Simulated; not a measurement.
System: Cu₃Ni, space group Pmmm (No. 47) (cell built by us, not taken from a database).

Structure:
```yaml
crystal:
  lattice:
    - [2.55222, 0.00000, 0.00000]
    - [0.00000, 3.56639, 0.00000]
    - [0.00000, 0.00000, 5.10706]
  atoms:
    - { symbol: Cu, position: [0.50000, 0.50000, 0.24618] }
    - { symbol: Cu, position: [0.00000, 0.00000, 0.50000] }
    - { symbol: Cu, position: [0.50000, 0.50000, 0.75382] }
    - { symbol: Ni, position: [0.00000, 0.00000, 0.00000] }
```

Calculation: third-order Birch-Murnaghan fit to density functional energies at scaled volumes of the given relaxed cell, shape and atoms relaxed at each volume (as far as symmetry leaves them free); energies count from the fitted minimum; plane waves with PAW datasets, Γ-centred k mesh. Level: PBE, no spin polarisation.

wave cutoff 420 eV; k mesh 18×14×10; occupations Gaussian; smearing width 0.1 eV.

What does the calculation give for the energy above the minimum and pressure against volume? The volume takes the values 10.575, 10.924, 11.273, 11.621, 11.970, 12.319, 12.784 Å³/atom.

A third-order Birch–Murnaghan fit gives V0 = 11.62 Å³/atom, B0 = 155 GPa and B′ = 5.0. The energy above the minimum is 55.1 meV/atom at volume 10.575 Å³/atom and 46.6 meV/atom at 12.784 Å³/atom; the lowest computed point is at volume 11.621 Å³/atom (0.0 meV/atom), and no other minimum shows. The pressure falls from 18.55 GPa at volume 10.575 Å³/atom to −11.65 GPa at 12.784 Å³/atom, and changes sign near 11.62 Å³/atom. The solid is metallic at every point.

| volume (Å³/atom) | energy above the minimum (meV/atom) | pressure (GPa) |
| --- | --- | --- |
| 10.575 | 55.1 | 18.55 |
| 10.924 | 22.9 | 11.23 |
| 11.273 | 5.4 | 5.11 |
| 11.621 | 0.0 | 0.00 |
| 11.970 | 4.8 | −4.26 |
| 12.319 | 18.1 | −7.82 |
| 12.784 | 46.6 | −11.65 |

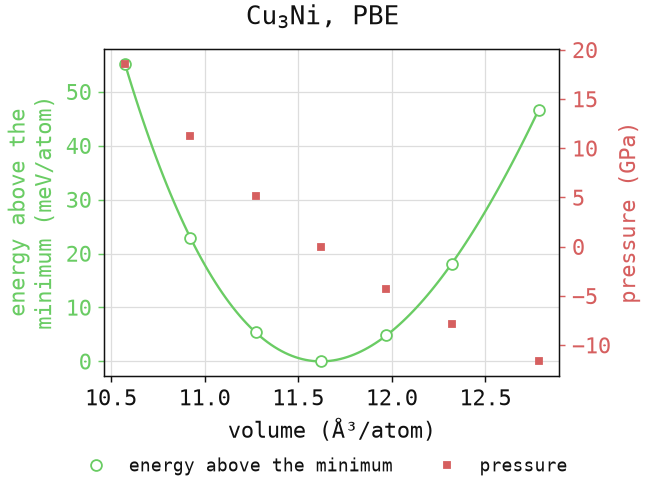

Keep in mind: no spin polarisation, a magnetic state may lie lower.

Wall times with 4 atoms in the input, where recorded: PBE fixed-volume relaxation (6 runs), 76 s to 1.7 min each; PBE cell relaxation, 2.2 min. They ran on one thread of AMD EPYC 9R45 (Zen 5). Launch command: `dft run input.yaml --threads 1 --pin off --max-ram 2560MiB --backend cpu --events-out ev --progress --plain --runs-dir out`. This isn't a like-for-like benchmark. The hosts were shared, so the times are rough. The program was a development build.
